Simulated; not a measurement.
## Mo$_{5}$Si$_{3}$: geometry relaxation (part 2 of 2)

The same run, continued: Mo$_{5}$Si$_{3}$ (I4/mcm, 16 atoms in the cell); DFT, PBE, plane-wave PAW, default files, scalar-relativistic, frozen cores, no spin polarisation; cutoff 420 eV, 8×8×8 k-mesh, Fermi–Dirac smearing of 0.05 eV. Its volume is 1.02 times that of the source entry. It belongs to a series of runs on one base structure; here: volume scaled by 1.02, ions relaxed.

**Output, continued**
```
  k-point 58: bands = ["-42.8393", "-42.7368", "-42.7368", "-42.7212", "-42.7071", "-42.6838", "-42.6398", "-42.6398", "-42.6303", "-42.4903", "-18.0432", "-17.1650", "-17.1342", "-17.1342", "-17.0812", "-17.0812", "-17.0507", "-17.0266", "-17.0266", "-17.0122", "-16.9578", "-16.8547", "-16.8332", "-16.8052", "-16.7601", "-16.7601", "-16.7248", "-16.6916", "-16.6546", "-16.6520", "-16.6520", "-16.6450", "-16.6450", "-16.5623", "-16.5623", "-16.5526", "-16.5404", "-16.5404", "-16.4839", "-15.8393", "7.3258", "8.7089", "8.7089", "9.4558", "9.5231", "11.3256", "11.8847", "12.4192", "12.4192", "12.4248", "13.2328", "13.4374", "13.6844", "13.6844", "13.8197", "14.3715", "14.3715", "14.4612", "14.7896", "14.7896", "14.9616", "15.0987", "15.3885", "15.4736", "15.4736", "15.7092", "15.7186", "15.7186", "15.8329", "15.9106", "15.9106", "16.3205", "16.3723", "16.6898", "17.1048", "17.1048", "17.1332", "17.4530", "17.4772", "17.5501", "17.5501", "18.1134", "18.5613", "18.5613", "18.6411", "18.6872", "18.6872", "19.0077", "19.0261", "19.3460", "19.5661", "20.4012", "20.4012", "20.4060", "20.6289", "20.8305", "20.8305", "21.0145", "21.4854"]
--- Relaxed structure (2 steps of the walk, 2 accepted, 0 SCFs on fresh bases) ---
  F+E_penalty+E_count = -53381.49881866 eV   max|allowed force component| = 5.442e-3 eV/Å
  atoms:
    - { symbol: Si, position: [0.7499999999999999, 0.7499999999999999, -7.522409278925847e-21] }
    - { symbol: Si, position: [0.24999999999999997, 0.24999999999999997, -7.522409278925847e-21] }
    - { symbol: Si, position: [0.16724565868417396, 0.6672456586841738, 0.8344913173683478] }
    - { symbol: Si, position: [0.6672456586841738, 0.832754341315826, 0.49999999999999994] }
    - { symbol: Si, position: [0.832754341315826, 0.33275434131582604, 0.16550868263165214] }
    - { symbol: Si, position: [0.33275434131582604, 0.1672456586841739, 0.49999999999999994] }
    - { symbol: Mo, position: [0.24999999999999997, 0.7499999999999999, 0.49999999999999994] }
    - { symbol: Mo, position: [0.7499999999999999, 0.24999999999999997, 0.49999999999999994] }
    - { symbol: Mo, position: [0.7241783465714212, 0.5766639462428788, 0.3008422928143] }
    - { symbol: Mo, position: [0.5766639462428788, 0.2758216534285786, 0.8524855996714573] }
    - { symbol: Mo, position: [0.2758216534285786, 0.4233360537571212, 0.6991577071856998] }
    - { symbol: Mo, position: [0.4233360537571212, 0.7241783465714213, 0.1475144003285425] }
    - { symbol: Mo, position: [0.7758216534285787, 0.07666394624287878, 0.8524855996714574] }
    - { symbol: Mo, position: [0.923336053757121, 0.7758216534285785, 0.6991577071856998] }
    - { symbol: Mo, position: [0.22417834657142127, 0.9233360537571211, 0.14751440032854252] }
    - { symbol: Mo, position: [0.07666394624287882, 0.22417834657142127, 0.3008422928143] }
--- Löwdin populations: 16 sites ---
  site symbol       q [e]
     0     Si      3.9888
     1     Si      3.9888
     2     Si      4.0262
     3     Si      4.0262
     4     Si      4.0262
     5     Si      4.0262
     6     Mo     13.8718
     7     Mo     13.8718
     8     Mo     13.8771
     9     Mo     13.8771
    10     Mo     13.8771
    11     Mo     13.8771
    12     Mo     13.8771
    13     Mo     13.8771
    14     Mo     13.8771
    15     Mo     13.8771
  spilling = 0.007059 (of n_electrons = 164.000000)
```

**File rho_z.tsv**
```
# z_ang	rho[e/angstrom^3]
# format = dft-planar-average/11
# lattice	-4.841855233	4.841855233	2.466225638
# lattice	4.841855233	-4.841855233	2.466225638
# lattice	4.841855233	4.841855233	-2.466225638
# sites	16
# site	14	-0.000000000	-0.000000000	3.699338458
# site	14	-0.000000000	-0.000000000	1.233112819
# site	14	6.461413768	1.619558535	0.000000000
# site	14	3.222296698	1.619558535	2.466225638
# site	14	-1.619558535	3.222296698	2.466225638
# site	14	1.619558535	3.222296698	0.000000000
# site	42	4.841855233	-0.000000000	1.233112819
# site	42	-0.000000000	4.841855233	1.233112819
# site	42	0.742391459	2.170878201	2.466225638
# site	42	2.670977032	5.584246692	0.000000000
# site	42	4.099463774	2.670977032	0.000000000
# site	42	2.170878201	-0.742391459	2.466225638
# site	42	0.742391459	7.512832265	-0.000000000
# site	42	2.670977032	4.099463774	2.466225638
# site	42	4.099463774	-2.670977032	2.466225638
# site	42	2.170878201	0.742391459	0.000000000
0.000000	3.288940e-1
0.145560	3.458011e-1
0.291120	4.015891e-1
0.436680	4.979335e-1
0.582241	6.185193e-1
0.727801	7.326126e-1
0.873361	8.128445e-1
1.018921	8.520738e-1
1.164481	8.574045e-1
1.310041	8.397926e-1
1.455601	8.135553e-1
1.601162	7.958518e-1
1.746722	7.985985e-1
1.892282	8.173554e-1
2.037842	8.362911e-1
2.183402	8.389978e-1
2.328962	8.127479e-1
2.474523	7.518082e-1
2.620083	6.651789e-1
2.765643	5.868816e-1
2.911203	5.593395e-1
3.056763	5.995035e-1
3.202323	6.864394e-1
3.347883	7.767654e-1
3.493444	8.372024e-1
3.639004	8.575604e-1
3.784564	8.372024e-1
3.930124	7.767654e-1
4.075684	6.864394e-1
4.221244	5.995035e-1
4.366804	5.593395e-1
4.512365	5.868816e-1
4.657925	6.651789e-1
4.803485	7.518082e-1
4.949045	8.127479e-1
5.094605	8.389978e-1
5.240165	8.362911e-1
5.385726	8.173554e-1
5.531286	7.985985e-1
5.676846	7.958518e-1
5.822406	8.135553e-1
5.967966	8.397926e-1
6.113526	8.574045e-1
6.259086	8.520738e-1
6.404647	8.128445e-1
6.550207	7.326126e-1
6.695767	6.185193e-1
6.841327	4.979335e-1
6.986887	4.015891e-1
7.132447	3.458011e-1
```

**File v_z.tsv**
```
# z_ang	v_es[eV]	v_tot[eV]
# format = dft-planar-average/11
# xc	pbe
# density_cutoff_ev	1680
# datasets	Si=:simpson_from_first_knot:soft	Mo=:simpson_from_first_knot:soft
# lattice	-4.841855233	4.841855233	2.466225638
# lattice	4.841855233	-4.841855233	2.466225638
# lattice	4.841855233	4.841855233	-2.466225638
# sites	16
# site	14	-0.000000000	-0.000000000	3.699338458
# site	14	-0.000000000	-0.000000000	1.233112819
# site	14	6.461413768	1.619558535	0.000000000
# site	14	3.222296698	1.619558535	2.466225638
# site	14	-1.619558535	3.222296698	2.466225638
# site	14	1.619558535	3.222296698	0.000000000
# site	42	4.841855233	-0.000000000	1.233112819
# site	42	-0.000000000	4.841855233	1.233112819
# site	42	0.742391459	2.170878201	2.466225638
# site	42	2.670977032	5.584246692	0.000000000
# site	42	4.099463774	2.670977032	0.000000000
# site	42	2.170878201	-0.742391459	2.466225638
# site	42	0.742391459	7.512832265	-0.000000000
# site	42	2.670977032	4.099463774	2.466225638
# site	42	4.099463774	-2.670977032	2.466225638
# site	42	2.170878201	0.742391459	0.000000000
0.000000	9.631765e0	-2.038980e0
0.145560	9.424563e0	-2.329249e0
0.291120	8.854233e0	-3.101393e0
0.436680	7.984030e0	-4.193063e0
0.582241	6.942916e0	-5.480970e0
0.727801	5.910326e0	-6.852955e0
0.873361	4.948569e0	-8.119373e0
1.018921	4.186199e0	-9.038226e0
1.164481	3.790776e0	-9.514640e0
1.310041	3.718954e0	-9.625856e0
1.455601	3.914992e0	-9.416911e0
1.601162	4.385223e0	-8.855631e0
1.746722	5.110441e0	-7.967568e0
1.892282	5.971990e0	-6.947450e0
2.037842	6.775363e0	-6.021413e0
2.183402	7.433284e0	-5.274405e0
2.328962	8.066842e0	-4.559707e0
2.474523	8.729659e0	-3.757856e0
2.620083	9.246396e0	-3.089885e0
2.765643	9.311576e0	-2.953550e0
2.911203	8.615815e0	-3.671503e0
3.056763	7.190293e0	-5.288198e0
3.202323	5.379374e0	-7.472471e0
3.347883	3.615693e0	-9.637529e0
3.493444	2.350262e0	-1.118074e1
3.639004	1.896012e0	-1.172833e1
3.784564	2.350262e0	-1.118074e1
3.930124	3.615693e0	-9.637529e0
4.075684	5.379374e0	-7.472471e0
4.221244	7.190293e0	-5.288198e0
4.366804	8.615815e0	-3.671503e0
4.512365	9.311576e0	-2.953550e0
4.657925	9.246396e0	-3.089885e0
4.803485	8.729659e0	-3.757856e0
4.949045	8.066842e0	-4.559707e0
5.094605	7.433284e0	-5.274405e0
5.240165	6.775363e0	-6.021413e0
5.385726	5.971990e0	-6.947450e0
5.531286	5.110441e0	-7.967568e0
5.676846	4.385223e0	-8.855631e0
5.822406	3.914992e0	-9.416911e0
5.967966	3.718954e0	-9.625856e0
6.113526	3.790776e0	-9.514640e0
6.259086	4.186199e0	-9.038226e0
6.404647	4.948569e0	-8.119373e0
6.550207	5.910326e0	-6.852955e0
6.695767	6.942916e0	-5.480970e0
6.841327	7.984030e0	-4.193063e0
6.986887	8.854233e0	-3.101393e0
7.132447	9.424563e0	-2.329249e0
```

**Trajectory as extended XYZ (Å, eV, eV/Å), 2 frames, from step=1 to step=2**
```
16
Lattice="-4.8419 4.8419 2.4662 4.8419 -4.8419 2.4662 4.8419 4.8419 -2.4662" Properties=species:S:1:pos:R:3:forces:R:3 step=1 energy=-53381.49864
Si    0.0000    0.0000    3.6993    0.0000   0.0000   0.0000
Si    0.0000    0.0000    1.2331    0.0000   0.0000   0.0000
Si    6.4628    1.6209    0.0000   -0.0228  -0.0228   0.0000
Si    3.2209    1.6209    2.4662    0.0228  -0.0228   0.0000
Si   -1.6209    3.2209    2.4662    0.0228   0.0228   0.0000
Si    1.6209    3.2209    0.0000   -0.0228   0.0228   0.0000
Mo    4.8419    0.0000    1.2331    0.0000   0.0000   0.0000
Mo    0.0000    4.8419    1.2331    0.0000   0.0000   0.0000
Mo    0.7423    2.1696    2.4662   -0.0076   0.0158   0.0000
Mo    2.6723    5.5842    0.0000   -0.0158  -0.0076   0.0000
Mo    4.0996    2.6723    0.0000    0.0076  -0.0158   0.0000
Mo    2.1696   -0.7423    2.4662    0.0158   0.0076   0.0000
Mo    0.7423    7.5142    0.0000   -0.0076  -0.0158   0.0000
Mo    2.6723    4.0996    2.4662   -0.0158   0.0076   0.0000
Mo    4.0996   -2.6723    2.4662    0.0076   0.0158   0.0000
Mo    2.1696    0.7423    0.0000    0.0158  -0.0076   0.0000
16
Lattice="-4.8419 4.8419 2.4662 4.8419 -4.8419 2.4662 4.8419 4.8419 -2.4662" Properties=species:S:1:pos:R:3:forces:R:3 step=2 energy=-53381.49882
Si    0.0000    0.0000    3.6993    0.0000   0.0000   0.0000
Si    0.0000    0.0000    1.2331    0.0000   0.0000   0.0000
Si    6.4614    1.6196    0.0000    0.0003   0.0003   0.0000
Si    3.2223    1.6196    2.4662   -0.0003   0.0003   0.0000
Si   -1.6196    3.2223    2.4662   -0.0003  -0.0003   0.0000
Si    1.6196    3.2223    0.0000    0.0003  -0.0003   0.0000
Mo    4.8419    0.0000    1.2331    0.0000   0.0000   0.0000
Mo    0.0000    4.8419    1.2331    0.0000   0.0000   0.0000
Mo    0.7424    2.1709    2.4662    0.0001  -0.0054   0.0000
Mo    2.6710    5.5842    0.0000    0.0054   0.0001   0.0000
Mo    4.0995    2.6710    0.0000   -0.0001   0.0054   0.0000
Mo    2.1709   -0.7424    2.4662   -0.0054  -0.0001   0.0000
Mo    0.7424    7.5128    0.0000    0.0001   0.0054   0.0000
Mo    2.6710    4.0995    2.4662    0.0054  -0.0001   0.0000
Mo    4.0995   -2.6710    2.4662   -0.0001  -0.0054   0.0000
Mo    2.1709    0.7424    0.0000   -0.0054   0.0001   0.0000
```

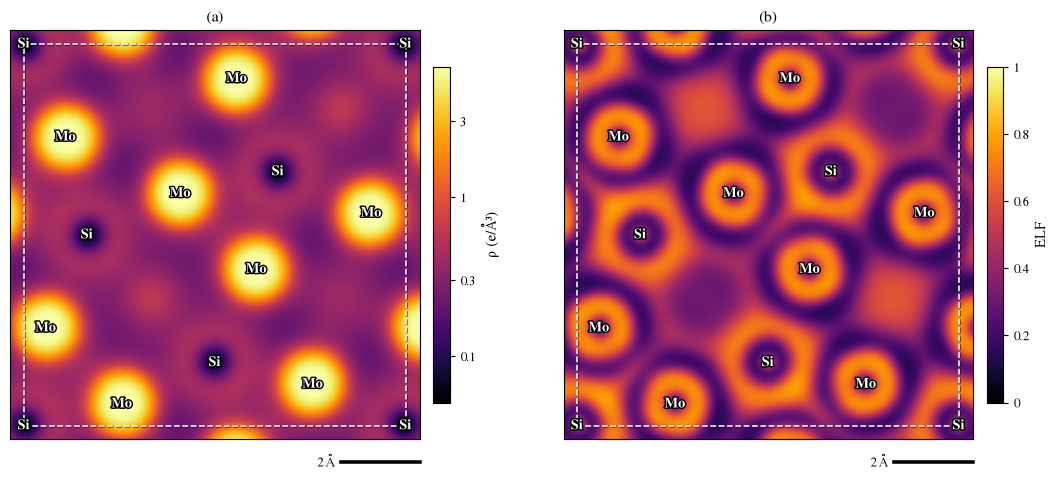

**Figure 1.** (a) valence charge density (pseudo); (b) ELF on the (001) plane of the conventional cell. The section cuts through Si and Mo sites. Si–Mo (2.54 Å): ρ at the midpoint is about 0.44 e/Å³; the ELF is about 0.40 at the midpoint. Si–Mo (2.59 Å): ρ at the midpoint is about 0.39 e/Å³; the ELF is about 0.35 at the midpoint. Mo–Mo (2.73 Å): ρ at the midpoint is about 0.42 e/Å³; the ELF is about 0.40 at the midpoint (no shared electron pair). Away from the nuclei the density in this plane falls to 0.21 e/Å³ at its lowest. The strong features right at Mo lie inside the PAW spheres (semicore, d or f shells) and say nothing about bonding. The plotted fields are those of the smooth pseudo-waves, so they aren't physical inside the PAW spheres.

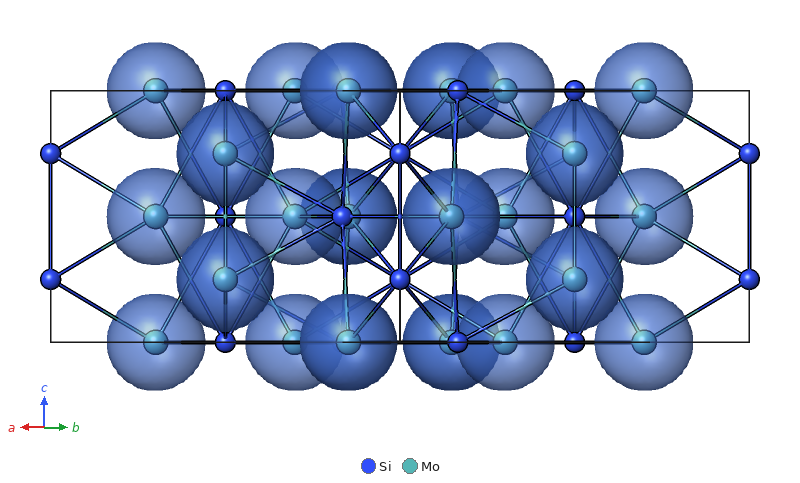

**Figure 2.** Isosurface of the valence electron density at 0.8 e/Å³ (blue), seen along [110]. Sticks mark near contacts. The outline is the cell set on symmetry axes. At this value the density breaks into separate islands; it holds about 60 % of the electrons treated as valence (semicore included). It is pinched off along the Si–Si (2.47 Å), Mo–Mo (2.47 Å), Si–Mo (2.54 Å) and Si–Mo (2.59 Å) contacts. On the grid the lowest density along these lines, outside the cores, is 0.4 e/Å³ (Si–Si, 2.47 Å), 0.6 e/Å³ (Mo–Mo, 2.47 Å), 0.43 e/Å³ (Si–Mo, 2.54 Å) and 0.38 e/Å³ (Si–Mo, 2.59 Å).

This output came from the following input.

**Input file**
```yaml
crystal:
  lattice:
    - [-4.841855233, 4.841855233, 2.4662256384]
    - [4.841855233, -4.841855233, 2.4662256384]
    - [4.841855233, 4.841855233, -2.4662256384]
  atoms:
    - { symbol: Si, position: [0.75, 0.75, 0.0] }
    - { symbol: Si, position: [0.25, 0.25, 0.0] }
    - { symbol: Si, position: [0.1673891733, 0.6673891733, 0.8347783467] }
    - { symbol: Si, position: [0.6673891733, 0.8326108267, 0.5] }
    - { symbol: Si, position: [0.8326108267, 0.3326108267, 0.1652216533] }
    - { symbol: Si, position: [0.3326108267, 0.1673891733, 0.5] }
    - { symbol: Mo, position: [0.25, 0.75, 0.5] }
    - { symbol: Mo, position: [0.75, 0.25, 0.5] }
    - { symbol: Mo, position: [0.7240417354, 0.5766542796, 0.300696015] }
    - { symbol: Mo, position: [0.5766542796, 0.2759582646, 0.8526125442] }
    - { symbol: Mo, position: [0.2759582646, 0.4233457204, 0.699303985] }
    - { symbol: Mo, position: [0.4233457204, 0.7240417354, 0.1473874558] }
    - { symbol: Mo, position: [0.7759582646, 0.0766542796, 0.8526125442] }
    - { symbol: Mo, position: [0.9233457204, 0.7759582646, 0.699303985] }
    - { symbol: Mo, position: [0.2240417354, 0.9233457204, 0.1473874558] }
    - { symbol: Mo, position: [0.0766542796, 0.2240417354, 0.300696015] }
kpoints:
  mp_grid: { grid: [8, 8, 8] }
scf:
  occupations: { method: fermi_dirac, width: 0.05 }
hamiltonian:
  xc: pbe
  pseudopotentials: { kind: paw, frozen_core: stored }
output:
  forces: true
  stress: true
  populations: true
  efg: { quadrupole_moments_barn: { Mo: -0.022 } }
  write_density: true
  write_potential: true
  elf: true
  volumetric_format: npy
relax:
  f_tol: 0.02
  max_steps: 60
```

Command:
```bash
dft run input.yaml --threads 4 --pin off --max-ram 8192MiB --backend cpu --events-out ev --progress --plain --runs-dir out
```

**Summary**

```json
{"quantity": "outcome", "value": "converged"}
{"quantity": "space group (tolerance 0.01 Å)", "value": "I4/mcm (140)"}
{"quantity": "electrons treated", "value": "164"}
{"quantity": "free energy", "value": "−53381.4988 eV"}
{"quantity": "Fermi energy", "value": "18.340 eV"}
{"quantity": "pressure", "value": "−0.66 GPa"}
{"quantity": "final volume", "value": "231.27 Å³"}
{"quantity": "field gradient V_zz (10²¹ V/m²)", "value": "Si 3.21, Si 3.21, Si 3.91, Si 3.91, Si 3.91, Si 3.91, Mo 0.54, Mo 0.54 (the first 8 of 16 sites)"}
{"quantity": "largest force (length of the vector) at the end, held atoms and coordinates included", "value": "0.005 eV/Å"}
{"quantity": "final cell", "value": "a = 7.278 Å, b = 7.278 Å, c = 7.278 Å, α = 96.59°, β = 96.59°, γ = 140.39°"}
{"quantity": "hardware", "value": "4 threads of Intel Xeon (Granite Rapids), 64 GiB of memory available, shared host"}
{"quantity": "wall time", "value": "26 s (CPU time 100 s)"}
{"quantity": "peak memory", "value": "1.6 GiB"}
```

The program warns: the field gradients leave out spin–orbit coupling; the SCF threshold is looser than advised for the printed stress.
